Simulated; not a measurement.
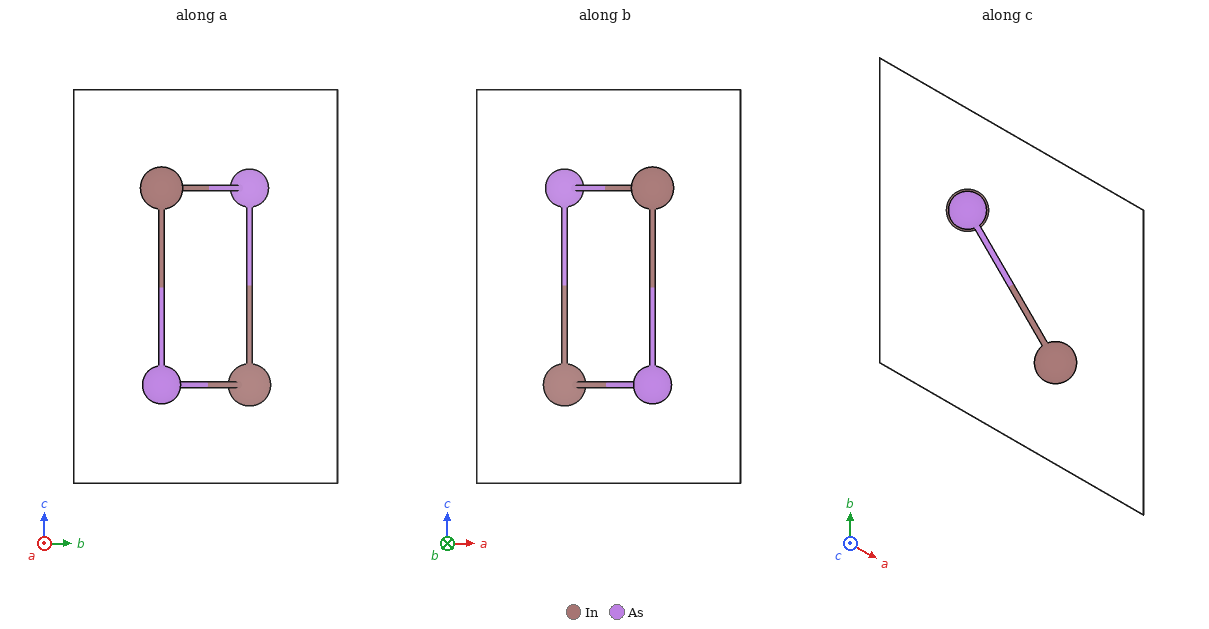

A ball-and-stick rendering, viewed along the a axis, along the b axis and along the c axis. The conventional unit cell is drawn as a box.

Lattice parameters: a = 4.5949 Å, b = 4.5949 Å, c = 5.9345 Å, α = 90.000°, β = 90.000°, γ = 120.000°.

**Set out the cell and atoms as a CIF in P1 with every atom of the cell.**

```cif
data_structure
_symmetry_space_group_name_H-M 'P 1'
_symmetry_Int_Tables_number 1
_cell_length_a 4.5949
_cell_length_b 4.5949
_cell_length_c 5.9345
_cell_angle_alpha 90.000
_cell_angle_beta 90.000
_cell_angle_gamma 120.000
_cell_volume 108.51
loop_
_atom_site_label
_atom_site_type_symbol
_atom_site_fract_x
_atom_site_fract_y
_atom_site_fract_z
_atom_site_occupancy
In1 In 0.3333 0.6667 0.2500 1
In2 In 0.6667 0.3333 0.7500 1
As1 As 0.6667 0.3333 0.2500 1
As2 As 0.3333 0.6667 0.7500 1
```

The structure was taken from a structure type filled with these elements by a generator (whether the compound takes this form wasn't checked). Earlier steps of the study may have refined or changed the cell and positions. An electronic-structure calculation with the program was run on it.

Time and hardware: the r2SCAN+rVV10 single point behind this (4 atoms in its input) took 19 s of wall time on 2 threads of AMD EPYC 7R13 (Zen 3), with a peak memory of 0.95 GiB. Command: `dft run input.yaml --threads 2 --pin off --max-ram 20275MiB --backend cpu --events-out ev --progress --plain --runs-dir out`. The host was shared, and the program was a development build.
